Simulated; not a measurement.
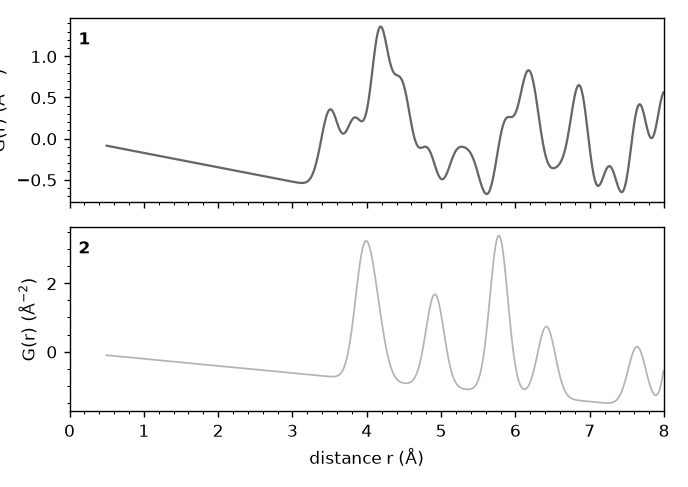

Computed X-ray G(r), with each pair weighted by the product of the atomic numbers (X-ray weights at Q = 0) and a uniform peak width σ = 0.12 Å. There is no Q-range truncation.

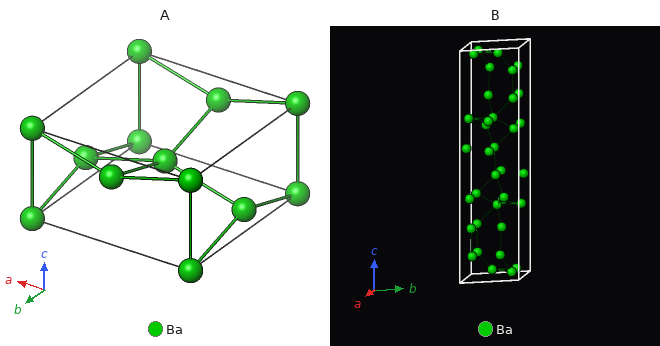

Candidate structures:

A. Ba, a = 7.639 Å, b = 7.639 Å, c = 4.131 Å, α = 90.00°, β = 90.00°, γ = 90.00°, I4_1/amd

B. Ba, a = 9.253 Å, b = 9.253 Å, c = 34.888 Å, α = 90.00°, β = 90.00°, γ = 120.00°, R-3m

Origins: A, the geometry relaxed with DFT PBE, scalar-relativistic, plane waves, PAW; the starting structure was generated, so it need not be a known form of this composition; B, coordinates from a relaxation with DFT r2SCAN, scalar-relativistic, plane waves, PAW; the starting structure was generated, so it need not be a known form of this composition.

Which PDF belongs to which candidate?

Answer. curve 1 is B (Ba, first clear peaks at 3.51 Å (Ba–Ba) and 3.85 Å (Ba–Ba)); curve 2 is A (Ba, first clear peaks at 3.99 Å (Ba–Ba) and 4.92 Å (Ba–Ba)).

Wall time of the runs: PBE cell relaxation (2 atoms), 2.3 min on one thread; r2SCAN cell relaxation (12 atoms), 4.4 min on 4 threads. The processor wasn't recorded. Each time covers all that its run computed. The program was a development build.
